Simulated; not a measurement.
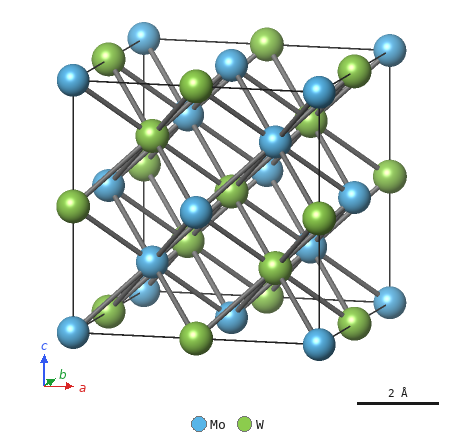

View slightly off an axis, drawn as a ball-and-stick model. The frame is the conventional unit cell; atoms at its boundary are shown with their periodic copies.

MoW, space group Fd-3m (No. 227), a = 6.345 Å, b = 6.345 Å, c = 6.345 Å, α = 90.00°, β = 90.00°, γ = 90.00°. The cell started as a random cell made by a generator, so it need not be a real form of the compound. Earlier steps of the study, as a rule a relaxation of our own, may have changed the cell and positions, so they can lie some per cent off the listed ones. An electronic-structure calculation with the program was run on it.

This one geometry was computed with an electronic-structure code (DFT, plane waves, PAW) at three levels of theory: r2SCAN, PBE and LDA.

Which level gives the highest pressure at this volume, and what does that say about its equilibrium volume?

Highest: PBE (0.0 GPa), which points to the largest equilibrium volume. Lowest, with the smallest volume: LDA (-13.3 GPa). Levels within 0.5 GPa of each other can't be told apart.

How does the band gap change with the level of theory?

All levels give a metal.

Collect the results in a table.

| level | cutoff (eV) | k-mesh of the run's cell | gap (eV) | pressure (GPa) |
| --- | --- | --- | --- | --- |
| r2SCAN | 500 | 12×12×12 | metal | -3.3 |
| PBE | 420 | 12×12×12 | metal | 0.0 |
| LDA | 420 | 12×12×12 | metal | -13.3 |

Gaps are taken on the k-mesh, the band path or extra points of each run.

Wall time of the runs with 4 atoms in the input: LDA single point, 1.9 min; PBE single point, 2.3 min; r2SCAN single point, 2.8 min. They ran on one thread of Intel Xeon at 2.5 GHz (Skylake/Cascade Lake). Launch command: `dft run input.yaml --threads 1 --pin off --max-ram 2560MiB --backend cpu --events-out ev --progress --plain --runs-dir out`. This isn't a like-for-like benchmark. The hosts were shared, and the program was a development build.
